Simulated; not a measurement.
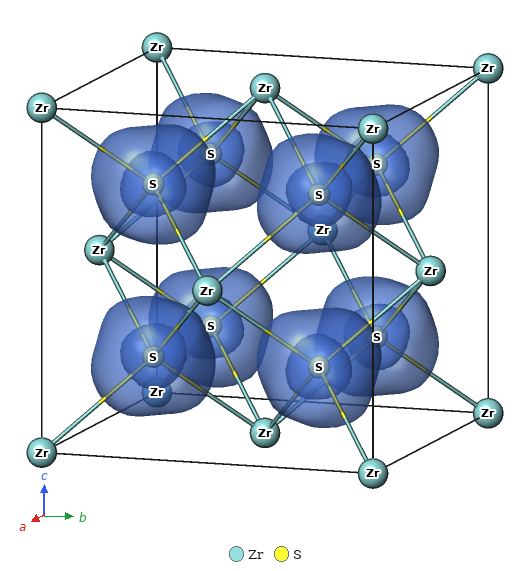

*ZrS$_{2}$. Isosurface of the electron localisation function at 0.75 (blue), seen slightly off an axis. Core shells and regions of very low density are left out. Sticks mark near contacts.*

Space group Fm-3m; started from the fluorite prototype, which need not be the ambient phase.

Method: DFT, PBE, plane waves, PAW.

Question: Describe the localisation domains.

Answer: At this value the surface marks out eight regions wrapped around S (the valence shell of each), counted in one cell of 12 atoms. Any copies at cell faces, edges or corners count once. Along the contacts the grid gives the following. Zr–S (2.71 Å): the ELF peaks at about 0.90 in the valence shell of S, 0.8 Å from its nucleus, and is about 0.45 at the midpoint.

Timing: the PBE band structure behind this (3 atoms in its input) took 6.1 s of wall time on 2 threads of AMD EPYC (Zen 3), with a peak memory of 0.36 GiB. The host was shared with other jobs. The program was a development build.
